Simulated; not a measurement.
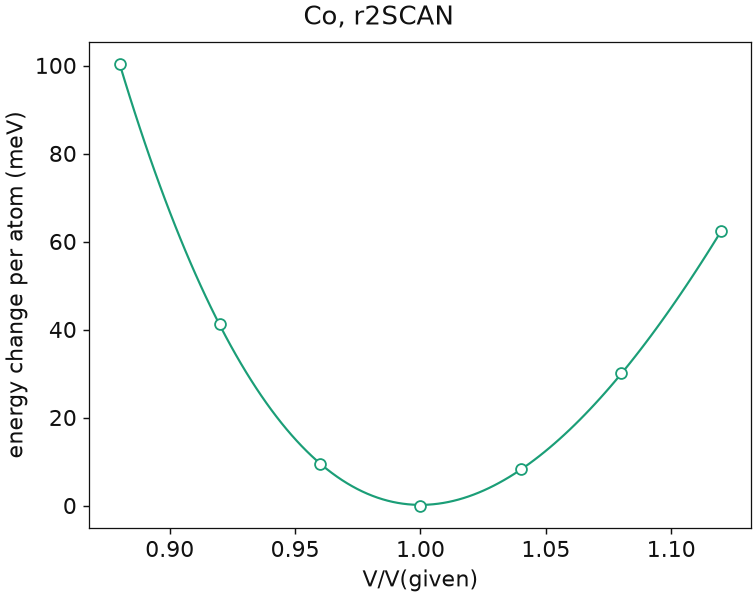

The figure shows the energy change per atom against V/V(given) for Co, space group Fd-3m (No. 227).

Starting cell:
```yaml
crystal:
  lattice:
    - [0.00000, 2.51730, 2.51730]
    - [2.51730, 0.00000, 2.51730]
    - [2.51730, 2.51730, 0.00000]
  atoms:
    - { symbol: Co, position: [0.12500, 0.12500, 0.12500] }
    - { symbol: Co, position: [0.87500, 0.87500, 0.87500] }
```

Method: plane-wave DFT, scalar-relativistic PAW made under PBE with cores redone for the functional, no dispersion; the given relaxed cell is scaled uniformly, energy at zero smearing counts from the unscaled cell, pressure at the given Fermi-Dirac smearing is positive in compression. Level: r2SCAN, spin-polarised. The state reached is ferromagnetic.

wave cutoff 500 eV; smearing width 0.05 eV; k mesh 12×12×12.

V(given) is 15.95 Å³/atom.

This calculation gives: equilibrium volume 15.95 Å³/atom and bulk modulus 109 GPa.

Now the level changes from r2SCAN with spin to r2SCAN without spin, each curve being scaled from that level's own relaxed cell. The second calculation uses k mesh 13×13×13 and smearing width 0.1 eV. What happens?

The equilibrium volume falls from 15.95 to 14.23 Å³/atom (−11 %) and the bulk modulus rises from 109 to 151 GPa (+39 %). The moments swell the lattice: the magnetovolume effect.

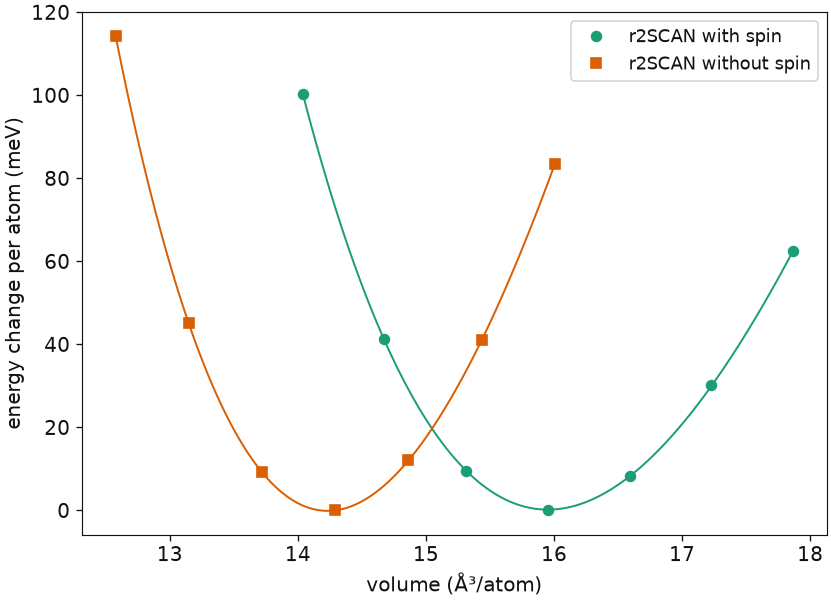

The two results together.

For r2SCAN with spin, limits of the calculation: search for a lower magnetic state is off.

For r2SCAN without spin, limits of the calculation: held non-magnetic: a magnetic state may lie lower.

V0 and the bulk modulus come from third-order Birch–Murnaghan fits.

Cost: 14 timed runs behind this (r2SCAN equation of state; inputs of 2 atoms) took 10 to 49 s of wall time each (median 23 s), on one thread of Intel Xeon Platinum 8259CL (Skylake/Cascade Lake). Launch command: `dft run input.yaml --threads 1 --pin off --max-ram 3584MiB --backend cpu --events-out ev --progress --plain --runs-dir out`. The hosts were shared with other jobs. The program was a development build.
